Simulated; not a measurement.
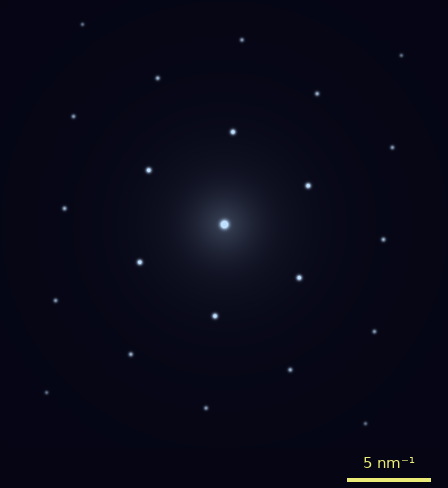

Simulated selected-area electron diffraction pattern (200 kV, kinematic approximation, thin crystal, B = 0.5 Å² for all atoms).

It belongs to Rh, space group Pm-3m (No. 221), a = 2.537 Å. Structure: the input geometry of an electronic-structure calculation (not necessarily at equilibrium); the starting structure was generated, so it need not be a known form of this composition.

| atom | site | symmetry | x | y | z |
| --- | --- | --- | --- | --- | --- |
| Rh | 1a | m-3m | 0.0000 | 0.0000 | 0.0000 |

**Which low-index zone axis gives this pattern?**

The spots form a hexagonal net with both shortest vectors at d = 1.79 Å, 60.0° apart. They index as -1 1 0 and -1 0 1, so the zone axis is [111] (or an equivalent direction of <111>).

**List the strongest reflections.**

Strongest reflections with d > 0.80 Å, one of each family (|F|² from tabulated Gaussian fits of the electron scattering factors, times a small damping for the curvature of the Ewald sphere):

```csv
hkl,d (Å),I (strongest = 100)
1 0 -1,1.794,100
2 -1 -1,1.036,25
2 0 -2,0.897,15
```

The run behind this needed 4.8 s (wall time) on one thread of Intel Xeon Platinum 8259CL (Skylake/Cascade Lake). Launch command: `dft run input.yaml --threads 1 --pin off --max-ram 3584MiB --backend cpu --events-out ev --progress --plain --runs-dir out`. The host was shared, so the time is rough. The program was a development build.
